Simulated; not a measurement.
## Single-point calculation, with input and output: Si24O47Te (part 2 of 2)

Continued. System: Si24O47Te (defect cell, 72 atoms in the cell). Method: DFT, HSE06, PAW, plane waves; cutoff 420 eV, 1×1×1 k-mesh, Fermi–Dirac smearing of 0.01 eV.

```
hybrid outer 2: dexx = +1.293e-6 eV, tail = 2.50e-8 eV, Δε = 1.23e-3 eV (about 1.77e-5 eV left of the loop's levels), ΔF = 5.22e-3 eV/Å (tail 3.67e-4)
NSCF: frozen V_eff on 1 k-points
hybrid SCF converged: 2 outer / 12 inner (+4 warm-up), last move |dexx| = 1.29e-6 eV, tail = 2.50e-8 eV
Stability not checked: this state was not tested for a lower state beside it, because the functional holds exact exchange (a hybrid, or Hartree-Fock), whose exchange loop this test does not read (fock_operator; see scf.lower_state_search)
Free energy (F): -48976.462458 eV
Harris-Foulkes:  -48976.462458 eV  (|F-HF|=3.06e-10)
Internal energy: -48976.462458 eV  (E = F + TS)
E sigma→0 (E₀):  -48976.462458 eV
Fermi energy:    15.046896 eV
--- Per-component energies (eV) ---
  E_band       = 16.029145
  E_kinetic    = 9870.933665
  E_local      = -15110.131159  (includes V_loc(G=0)·N_el)
  E_nonlocal   = 2419.994100
  E_hartree    = 5780.206597
  E_xc         = -4032.363469
  E_vxc        = -4621.881775  (∫ρ·V_xc dr)
  E_exx        = -1141.410864  (= α·E_x^exact, valence–valence)
  E_paw        = -24302.324546  (= ΣΔE_a)
  E_vpaw       = -1820.596775  (= ΣTr[D̂ρ^β])
  E_aug_tail   = 0.118734  (compensation charges beyond the density's cutoff)
  E_ewald      = -22458.632999
  E_core_change = -2.852515  (= ΣΔE_core)
  E_smearing   = -0.000000  (= −TS)
  E_closure    = -0.000001  (closes the sum)
  Σ components = -48976.462458   (vs F -48976.462458, Δ=7.28e-12)
--- Forces (eV/Å), atoms counted from 1 ---
  atom   1  Si    -0.03756785     0.02918958     0.00104537
  atom   2  Si    -0.02549639    -0.01112126    -0.02916947
  atom   3  Si    -0.02647080    -0.01137510     0.02823279
  atom   4  Si     0.00174830    -0.00886458     0.00085321
  atom   5  Si    -0.00673850    -0.02925724    -0.02694382
  atom   6  Si    -0.00117914    -0.02997985     0.02827936
  atom   7  Si     0.03375892    -0.04203361    -0.00170501
  atom   8  Si     0.01838460    -0.02886118    -0.02335010
  atom   9  Si     0.01860483    -0.02782693     0.02414826
  atom  10  Si     0.03203674    -0.02838889     0.00246971
  atom  11  Si    -0.08928973    -0.02649208    -0.15107502
  atom  12  Si    -0.09538827    -0.02366857     0.15121513
  atom  13  Si     0.00728437     0.01159229    -0.01227132
  atom  14  Si    -0.05029881     0.00418443    -0.00180864
  atom  15  Si     0.00687343     0.01067772     0.01422925
  atom  16  Si    -0.03374191     0.00546881    -0.02185043
  atom  17  Si     0.01330811    -0.03861465     0.00052345
  atom  18  Si    -0.03542612     0.00880555     0.02163629
  atom  19  Si     0.11376221    -0.00410638    -0.02413722
  atom  20  Si     0.06686213    -0.13851116    -0.00544832
  atom  21  Si     0.11815319    -0.00775550     0.03031753
  atom  22  Si    -0.04978543    -0.01920571     0.04404655
  atom  23  Si    -0.01346747     0.07585487    -0.00024264
  atom  24  Si    -0.05262336    -0.01918482    -0.04485346
  atom  25  O      0.10640672     0.12081621     0.00008342
  atom  26  O      0.08832911     0.07061604     0.00515536
  atom  27  O      0.08857313     0.07067167    -0.00440787
  atom  28  O      0.09884363     0.07701206     0.00049594
  atom  29  O      0.09378976     0.09494680    -0.00057568
  atom  30  O      0.09512338     0.09540836     0.00172295
  atom  31  O      0.08788464     0.09325682     0.00107304
  atom  32  O      0.09525621     0.08785486     0.16931098
  atom  33  O      0.09982771     0.08938972    -0.17054822
  atom  34  O      0.07031846     0.07252182     0.00144730
  atom  35  O      0.26903393     0.15656816    -0.03519615
  atom  36  O      0.27268264     0.15670198     0.03676202
  atom  37  O     -0.12652357    -0.10925451    -0.00022149
  atom  38  O      0.00941390     0.00819590    -0.01549572
  atom  39  O      0.00868486     0.00972945     0.01268520
  atom  40  O     -0.09620924    -0.09925697    -0.00061444
  atom  41  O     -0.05304433    -0.03749795    -0.01006885
  atom  42  O     -0.05185784    -0.03998713     0.00970275
  atom  43  O     -0.09823762    -0.09585246    -0.00265939
  atom  44  O     -0.08917220     0.06140102    -0.15803767
  atom  45  O     -0.09451197     0.06452190     0.15550610
  atom  46  O     -0.10497046    -0.07765938    -0.00043313
  atom  47  O     -0.05601084    -0.03479354     0.00097875
  atom  48  O     -0.05575910    -0.03496962    -0.00114183
  atom  49  O     -0.08627177     0.04139062     0.00773533
  atom  50  O     -0.04408808     0.04038553     0.00074159
  atom  51  O     -0.08677270     0.04149785    -0.00810480
  atom  52  O     -0.07552796     0.06339818     0.04514721
  atom  53  O     -0.03473872     0.01079488     0.00001059
  atom  54  O     -0.07518862     0.06356660    -0.04566632
  atom  55  O     -0.11535549     0.10998106    -0.11951177
  atom  56  O     -0.11134033     0.10880474     0.11456499
  atom  57  O     -0.09502936     0.11716032     0.00940958
  atom  58  O     -0.10758808     0.06354099     0.00048194
  atom  59  O     -0.09678550     0.12235092    -0.00864332
  atom  60  O      0.08056059    -0.09564668    -0.00529122
  atom  61  O      0.03386059    -0.05749641    -0.00042568
  atom  62  O      0.08030598    -0.09728879     0.00584977
  atom  63  O      0.11274864    -0.14727642     0.17566850
  atom  64  O      0.03052885    -0.04386982    -0.00041812
  atom  65  O      0.11318194    -0.14636003    -0.17467498
  atom  66  O      0.11709957    -0.12540985    -0.03966136
  atom  67  O     -0.21018765     0.06048076     0.00230965
  atom  68  O      0.11695740    -0.12263268     0.03907930
  atom  69  O      0.10127438    -0.08508347    -0.00704942
  atom  70  O      0.02089642    -0.14409089    -0.00085108
  atom  71  O      0.09882985    -0.08627105     0.00731456
  atom  72  Te    -0.33868477    -0.14280492     0.00228090
  max |Σ_I F_I| component: 1.41e-4 eV/Å
--- Band table (eV) ---
  k-point 0: bands = ["-25.8892", "-25.8678", "-25.7263", "-25.6453", "-25.6207", "-14.4914", "-13.9892", "-13.6955", "-13.6391", "-13.3414", ... 59 levels left out ..., "0.5699", "0.7132", "0.8412", "0.8807", "0.9517", "1.1260", "1.3145", "1.3661", "1.4697", "1.5875", "1.6740", "1.6982", "1.8993", "1.9874", "2.0285", "2.0881", "2.2539", "2.3804", "2.4354", "2.4673", "2.5465", "2.5843", "2.7021", "2.8020", "2.8496", "2.9687", "3.0432", "3.1742", "3.2071",
      "3.2330", "3.3190", "3.3886", "3.4492", "3.5095", "3.5480", "3.5746", "3.6339", "3.7086", "3.7470", "3.8369", "3.9852", "4.0767", "4.2082", "4.2702", "4.3026", "4.3464", "4.4729", "4.5142", "4.5666", "4.6285", "4.6614", "4.7149", "4.7877", "4.8474", "4.8804", "4.9776", "5.0876", "5.1478", "5.2613", "5.3288", "5.4203", "5.4431", "5.4928", "5.5783", "5.5945", "5.6461", "5.6785", "5.7414", "5.8149",
      "5.8767", "5.9470", "5.9783", "6.0019", "6.0306", "6.0645", "6.1201", "6.1674", "6.1987", "6.2957", "6.3382", "6.3632", "6.4280", "6.4787", "6.5248", "6.5621", "6.6356", "6.7074", "6.7419", "6.8536", "6.8736", "6.9592", "7.0445", "7.1263", "7.1415", "7.1877", "7.2294", "7.2846", "7.3157", "7.3586", "7.4370", "7.4719", "7.5031", "7.5567", "7.6200", "7.6455", "7.6944", "7.7233", "7.8288", "7.8553",
      "7.9028", "7.9552", "7.9983", "8.0693", "8.1168", "8.1390", "8.1962", "8.2780", "8.3341", "8.4439", "8.4928", "8.5334", "8.5983", "8.7356", "8.7721", "9.2585", "10.6891", "11.1785", "12.3640", "17.7298", "18.2389", "18.2948", "18.7580", "18.9564", "19.0536", "19.1119", "19.2585", "19.3383", "19.4758", "19.5456", "19.6728", "19.7693", "19.8173", "19.9446", "20.0559", "20.1044", "20.1545", "20.2738", "20.3889", "20.4299",
      "20.5622", "20.6667", "20.8136", "20.9697", "21.0359", "21.1667", "21.2393", "21.2983", "21.3523", "21.4415", "21.6411", "21.7762", "21.9075", "21.9158", "21.9975", "22.0900", "22.1811", "22.2704", "22.4128", "22.5208", "22.5886", "22.7190", "22.7834", "22.8420", "22.8686", "22.9442", "23.0037", "23.0748", "23.1132", "23.1886", "23.3413", "23.3621", "23.4136", "23.4325", "23.5345", "23.6016", "23.6930", "23.7356", "23.8424", "23.9012",
      "23.9351", "24.0289", "24.0970", "24.1147", "24.1614", "24.2412", "24.3249", "24.3732", "24.4536", "24.5327", "24.5362"]
--- Löwdin populations: 72 sites ---
  site symbol       q [e]
     0     Si      2.2949
     1     Si      2.2938
     2     Si      2.2939
     3     Si      2.3065
     4     Si      2.3279
     5     Si      2.3278
     6     Si      2.3046
     7     Si      2.3081
     8     Si      2.3080
     9     Si      2.2981
    10     Si      2.5999
    11     Si      2.6007
    12     Si      2.3033
    13     Si      2.3040
    14     Si      2.3032
    15     Si      2.3026
    16     Si      2.3111
    17     Si      2.3025
    18     Si      2.3150
    19     Si      2.5547
    20     Si      2.3149
    21     Si      2.3071
    22     Si      2.3543
    23     Si      2.3071
    24      O      6.7456
    25      O      6.7455
    26      O      6.7455
    27      O      6.7530
    28      O      6.7546
    29      O      6.7547
    30      O      6.7461
    31      O      6.7451
    32      O      6.7450
    33      O      6.7527
    34      O      6.7935
    35      O      6.7934
    36      O      6.7597
    37      O      6.7489
    38      O      6.7488
    39      O      6.7553
    40      O      6.7506
    41      O      6.7506
    42      O      6.7450
    43      O      6.8004
    44      O      6.7999
    45      O      6.7440
    46      O      6.7507
    47      O      6.7506
    48      O      6.7510
    49      O      6.7457
    50      O      6.7510
    51      O      6.7442
    52      O      6.7473
    53      O      6.7442
    54      O      6.7742
    55      O      6.7739
    56      O      6.7523
    57      O      6.7478
    58      O      6.7525
    59      O      6.7485
    60      O      6.7517
    61      O      6.7485
    62      O      6.7333
    63      O      6.7517
    64      O      6.7335
    65      O      6.7562
    66      O      6.7329
    67      O      6.7563
    68      O      6.7504
    69      O      6.7492
    70      O      6.7503
    71     Te     15.4370
  spilling = 0.012420 (of n_electrons = 394.000000)
```

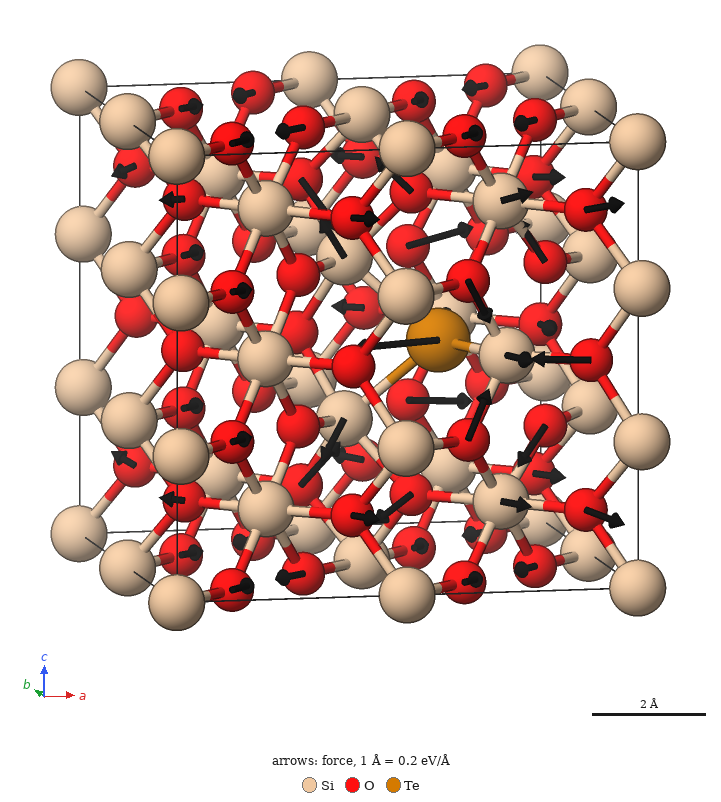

Fig. 1: Forces on the atoms as black arrows (ball-and-stick view of the cell of the calculation, seen slightly off an axis); the smallest are left out. The largest act on Te72 (0.37 eV/Å); O36 (0.32 eV/Å); O35 (0.31 eV/Å); O63, O65 (0.26 eV/Å), among others. Atoms are counted from 1 in the order of the input and aren't labelled in the picture. 

Cost: the HSE06 single point behind this (72 atoms in its input) needed 2.3 min (wall time) on 7 threads of Arm Neoverse V2. The host was shared, and the program was a development build.
